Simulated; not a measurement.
# What a change does: single-point calculation on Ir

System: Ir (Pm-3m, 1 atom in the cell).
Method of run 1: DFT, LDA, all-electron LAPW, scalar-relativistic, no spin polarisation.

Its volume is 0.76 times that of the source entry. Text and figures count atoms from 1; the logs count them from 0 in places.

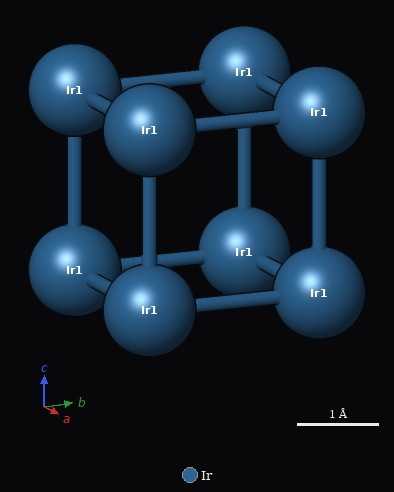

**Figure 1.** The structure (ball-and-stick view of the cell of the calculation, seen slightly off an axis; atoms are numbered from 1 in the order of the input). An atom can appear more than once, as a periodic image. Near neighbours in the periodic cell (some may lie outside the picture): Ir has 6 Ir at 2.31 Å.

**Input, run 1**
```yaml
crystal:
  lattice:
    - [2.3059163239, 0.0, 0.0]
    - [0.0, 2.3059163239, 0.0]
    - [0.0, 0.0, 2.3059163239]
  atoms:
    - { symbol: Ir, position: [0.0, 0.0, 0.0] }
kpoints:
  mp_grid: { grid: [15, 15, 15] }
scf:
  occupations: { method: fermi_dirac, width: 0.1 }
hamiltonian:
  xc: lda
  pseudopotentials: { kind: all_electron, lapw: { basis_error: 0.001 } }
output:
  forces: true
  stress: true
  eigenvalues: true
  populations: true
```

Launched with:
```bash
dft run input.yaml --threads 1 --pin off --max-ram 2048MiB --backend cpu --events-out ev --progress --plain --runs-dir out
```

Hardware: 1 thread of Arm Neoverse V2, 112 GiB of memory available, shared host.

**Output, shortened to warnings, some set-up lines, iterations and results (run 1)**
```
Basis set: ecut = 426.3789530433097 eV, 251 PW (Γ), exchange–correlation at level 2
Symmetry: 48 space group operations
k-points: 120 of 3375
Initial density: superposition of atomic densities (chi_scale 0.1, normalization cell)
[...]
SCF iter   1: F=—  HF=-484751.752349 eV  |F-HF|=—  |Δ(HF+E_count)|=         —  Δρ=2.02e-2  dr2=3.07e-2  ethr=6.51e-5  ⟨swp⟩=3.0  Hψ=22448  notcnv=0
SCF iter   2: F=—  HF=-484751.743383 eV  |F-HF|=—  |Δ(HF+E_count)|=   8.97e-3  Δρ=1.46e-2  dr2=2.11e-2  ethr=6.51e-5  ⟨swp⟩=2.0  Hψ=9944  notcnv=0
SCF iter   3: F=—  HF=-484751.737356 eV  |F-HF|=—  |Δ(HF+E_count)|=   6.03e-3  Δρ=4.92e-3  dr2=1.54e-3  ethr=3.27e-6  ⟨swp⟩=2.0  Hψ=17009  notcnv=0
SCF iter   4: F=—  HF=-484751.736554 eV  |F-HF|=—  |Δ(HF+E_count)|=   8.02e-4  Δρ=3.96e-4  dr2=8.24e-6  ethr=3.27e-6  ⟨swp⟩=2.0  Hψ=9944  notcnv=0
SCF iter   5: F=—  HF=-484751.736547 eV  |F-HF|=—  |Δ(HF+E_count)|=   6.71e-6  Δρ=9.35e-5  dr2=7.52e-7  ethr=1.75e-8  ⟨swp⟩=2.0  Hψ=9945  notcnv=0
SCF iter   6: F=-484751.736546 eV  HF=-484751.736546 eV  |F-HF|=2.11e-8  |Δ(HF+E_count)|=   7.91e-7  Δρ=1.09e-5  dr2=6.31e-9  ethr=1.60e-9  ⟨swp⟩=2.0  Hψ=9944  notcnv=0
SCF 1 converged in 6 iterations: F = -484751.736546 eV  dr2 = 6.31e-9
SCF converged after 6 iterations
Free energy (F): -484751.736546 eV
Harris-Foulkes:  -484751.736546 eV  (|F-HF|=2.11e-8)
Internal energy: -484751.704204 eV  (E = F + TS)
E sigma→0 (E₀):  -484751.720375 eV
Entropy (-TS):   -0.032342 eV (-32.342 meV/atom)
Fermi energy:    37.380351 eV
--- Per-component energies (eV) ---
  E_band       = -5364.981890
  E_kinetic    = 548403.746708
  E_xc         = -9207.401752
  E_electrostatic = -1023948.049161  (all electrons and nuclei)
  E_smearing   = -0.032342  (= −TS)
  E_closure    = 0.000000  (closes the sum)
  E_atoms      = -484743.529354  (free atoms, spherical and without spin; not in F)
  Σ components = -484751.736546   (vs F -484751.736546, Δ=0.00e0)
  Basis errors (estimates in eV, not in F): energy 3.6e-4 per atom: plane waves 3.1e-4 (1.7e-4 summed), levels above the bands 1.5e-102, relativity 3.5e-8, radial functions 4.6e-5, core shells 7.1e-7; eigenvalues (radial functions only) 1.1e-5; not estimated: angular momenta, meshes, grids; target …
--- Forces (eV/Å), atoms counted from 1 ---
  atom   1  Ir     0.00000000    -0.00000000    -0.00000000
  max |Σ_I F_I| component: 1.25e-30 eV/Å
--- Stress (GPa, compression-positive) ---
      153.802542      -0.000000       0.000000
       -0.000000     153.802542       0.000000
        0.000000       0.000000     153.802542
  P = ⅓ Tr σ = 153.8025 GPa (1538.025 kbar)
--- Löwdin populations: 1 site ---
  site symbol       q [e]
     0     Ir     76.8688
  spilling = 0.001704 (of n_electrons = 77.000000)
```

For run 2 the input was changed thus:
```diff
-  mp_grid: { grid: [15, 15, 15] }
+  mp_grid: { grid: [15, 15, 15], shift: [0.5, 0.5, 0.5] }
+  dispersion: d3bjatm
```

How does run 2 compare with run 1?

The total energies belong to different models, so their difference says nothing on which is more stable or more accurate. The pressure goes from 153.80 to 146.70 GPa. The number of SCF iterations is the same.

**Output, shortened to warnings, some set-up lines, iterations and results (run 2)**
```
Warning: the engine holds no damping parameters fitted to this dispersion correction and functional, so the run takes those fitted to pbe (hamiltonian.dispersion, under Limitations)
Basis set: ecut = 426.3789530433097 eV, 251 PW (Γ), exchange–correlation at level 2
Symmetry: 48 space group operations
k-points: 120 of 3375
Initial density: superposition of atomic densities (chi_scale 0.1, normalization cell)
[...]
SCF iter   1: F=—  HF=-484752.468865 eV  |F-HF|=—  |Δ(HF+E_count)|=         —  Δρ=2.20e-2  dr2=3.66e-2  ethr=7.76e-5  ⟨swp⟩=3.0  Hψ=22467  notcnv=0
SCF iter   2: F=—  HF=-484752.459266 eV  |F-HF|=—  |Δ(HF+E_count)|=   9.60e-3  Δρ=1.57e-2  dr2=2.43e-2  ethr=7.76e-5  ⟨swp⟩=2.0  Hψ=9924  notcnv=0
SCF iter   3: F=—  HF=-484752.452223 eV  |F-HF|=—  |Δ(HF+E_count)|=   7.04e-3  Δρ=4.79e-3  dr2=1.30e-3  ethr=2.77e-6  ⟨swp⟩=2.0  Hψ=16969  notcnv=0
SCF iter   4: F=—  HF=-484752.451235 eV  |F-HF|=—  |Δ(HF+E_count)|=   9.89e-4  Δρ=4.28e-4  dr2=9.57e-6  ethr=2.77e-6  ⟨swp⟩=2.0  Hψ=9924  notcnv=0
SCF iter   5: F=—  HF=-484752.451226 eV  |F-HF|=—  |Δ(HF+E_count)|=   8.73e-6  Δρ=1.06e-4  dr2=9.69e-7  ethr=2.04e-8  ⟨swp⟩=2.0  Hψ=9925  notcnv=0
SCF iter   6: F=-484752.451225 eV  HF=-484752.451225 eV  |F-HF|=2.04e-8  |Δ(HF+E_count)|=   1.17e-6  Δρ=1.04e-5  dr2=5.31e-9  ethr=2.06e-9  ⟨swp⟩=2.0  Hψ=9924  notcnv=0
SCF 1 converged in 6 iterations: F = -484752.451225 eV  dr2 = 5.31e-9
SCF converged after 6 iterations
Free energy (F): -484752.451225 eV
Harris-Foulkes:  -484752.451225 eV  (|F-HF|=2.04e-8)
Internal energy: -484752.417611 eV  (E = F + TS)
E sigma→0 (E₀):  -484752.434418 eV
Entropy (-TS):   -0.033614 eV (-33.614 meV/atom)
Fermi energy:    37.321338 eV
--- Per-component energies (eV) ---
  E_band       = -5364.094366
  E_kinetic    = 548403.920201
  E_xc         = -9207.433387
  E_electrostatic = -1023948.187506  (all electrons and nuclei)
  E_disp       = -0.716919  (pairwise vdW)
  E_smearing   = -0.033614  (= −TS)
  E_closure    = 0.000000  (closes the sum)
  E_atoms      = -484743.529354  (free atoms, spherical and without spin; not in F)
  Σ components = -484752.451225   (vs F -484752.451225, Δ=0.00e0)
  Basis errors (estimates in eV, not in F): energy 3.4e-4 per atom: plane waves 3.1e-4 (1.7e-4 summed), levels above the bands 3.4e-102, relativity 3.5e-8, radial functions 3.2e-5, core shells 7.1e-7; eigenvalues (radial functions only) 1.1e-5; not estimated: angular momenta, meshes, grids; target …
--- Forces (eV/Å), atoms counted from 1 ---
  atom   1  Ir     0.00000000    -0.00000000    -0.00000000
  max |Σ_I F_I| component: 1.18e-30 eV/Å
--- Stress (GPa, compression-positive) ---
      146.700521       0.000000       0.000000
        0.000000     146.700521       0.000000
        0.000000       0.000000     146.700521
  P = ⅓ Tr σ = 146.7005 GPa (1467.005 kbar)
--- Löwdin populations: 1 site ---
  site symbol       q [e]
     0     Ir     76.8716
  spilling = 0.001667 (of n_electrons = 77.000000)
```

**The two runs side by side**

```tsv
quantity	run 1	run 2
outcome	converged	converged
free energy per atom (eV)	−484751.7365	−484752.4512
energy per atom, smearing taken to zero (eV)	−484751.7204	−484752.4344
pressure (GPa)	153.80	146.70
largest force (eV/Å)	0.000	0.000
SCF iterations	6	6
irreducible k-points	120	120
plane waves at Γ	251	251
wall time (shared host)	17 s	17 s
```

For both runs: Spin–orbit coupling is left out, which matters for Ir. For run 1: The cell is under a pressure of 154 GPa at this level, so it is not at its volume of zero pressure. For run 2: Warnings: the dispersion correction has no parameters fitted for this combination and takes those fitted for PBE. The cell is under a pressure of 147 GPa at this level, so it is not at its volume of zero pressure.
